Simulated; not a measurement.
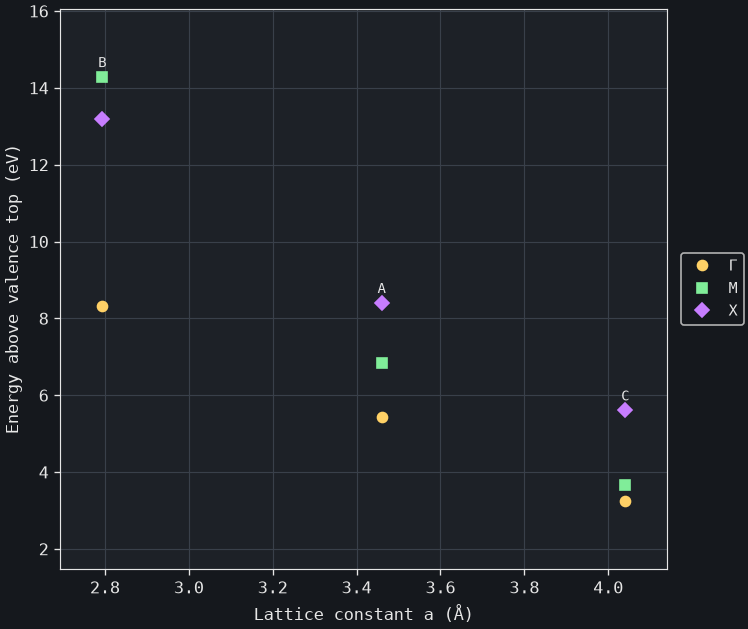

Lowest conduction level at each named k point, counted from the valence-band top at M, for three CsCl-type crystals against the lattice constant, each in a cell relaxed with r2SCAN. All by the program with HSE06, without spin-orbit coupling, no moments; potentials: built-in PAW set.

Which letter is which compound? They are NaI, NaF and NaCl.

Answer. A is NaCl; B is NaF; C is NaI.

How does the value at Γ change from F to I?

Answer. NaF 8.33, NaCl 5.43 and NaI 3.24 eV: it falls at each step to the heavier element.

With the valence top at M, which of these have their lowest conduction level there too?

Answer. Not one of them; NaF has it at Γ, NaCl has it at Γ and NaI has it at Γ.

| compound | a (Å) | k mesh | Γ (eV) | M (eV) | X (eV) |
| --- | --- | --- | --- | --- | --- |
| NaF | 2.793 | 6×6×6 | 8.33 | 14.28 | 13.20 |
| NaCl | 3.460 | 6×6×6 | 5.43 | 6.84 | 8.40 |
| NaI | 4.041 | 4×4×4 | 3.24 | 3.67 | 5.60 |

The k mesh is thin for exact exchange. The PAW data sets were made with another functional. The usual form of NaF is rocksalt. The usual form of NaCl is rocksalt. NaI: spin-orbit coupling is left out, which matters for I. The usual form of NaI is rocksalt.

Time and hardware: 3 timed runs behind this (HSE06 single point; inputs of 2 atoms) took 17 s to 1.8 min of wall time each, on 2 to 4 threads of AMD EPYC 7R43 (Zen 3) or Intel Xeon at 2.5 GHz (Skylake/Cascade Lake), where recorded. Some hosts were shared, so the times are rough. The program was a development build.
